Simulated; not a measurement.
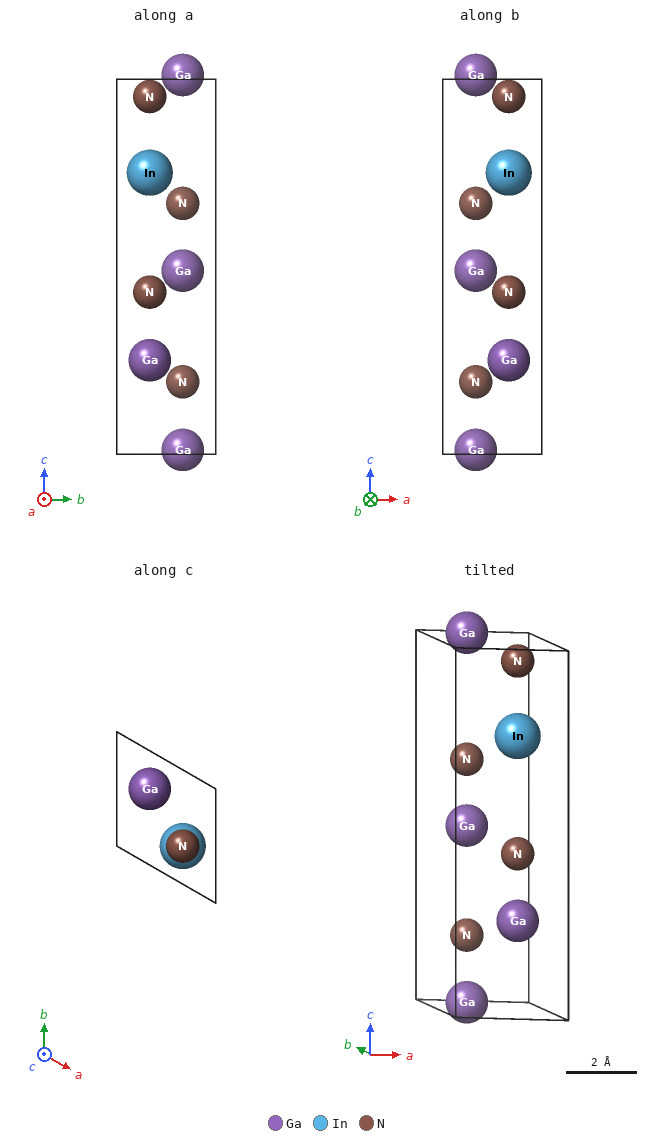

Figure: spheres-only view along the a axis, along the b axis, along the c axis and slightly off an axis. The outline marks the conventional unit cell.

Lattice parameters: a = 3.267 Å, b = 3.267 Å, c = 10.718 Å, α = 90.00°, β = 90.00°, γ = 120.00°.

Put the structure into a table of Wyckoff sites, with free fractional coordinates to two decimals.

Answer. Space group P3m1 (No. 156).
```tsv
atom	site	x	y	z
Ga	1b	0.3333	0.6667	0.01
Ga	1b	0.3333	0.6667	0.49
Ga	1c	0.6667	0.3333	0.25
In	1c	0.6667	0.3333	0.75
N	1b	0.3333	0.6667	0.19
N	1b	0.3333	0.6667	0.67
N	1c	0.6667	0.3333	0.43
N	1c	0.6667	0.3333	0.95
```

Its origin is a structure type filled with these elements by a generator (whether the compound takes this form wasn't checked). The geometry is the end of a relaxation with DFT, r2SCAN, plane waves, PAW.

Time and hardware: the r2SCAN relaxation behind this (8 atoms in its input) took 49 s (wall time) on 4 threads of Arm Neoverse V2, with a peak memory of 0.72 GiB. The host was shared with other jobs. The program was a development build.
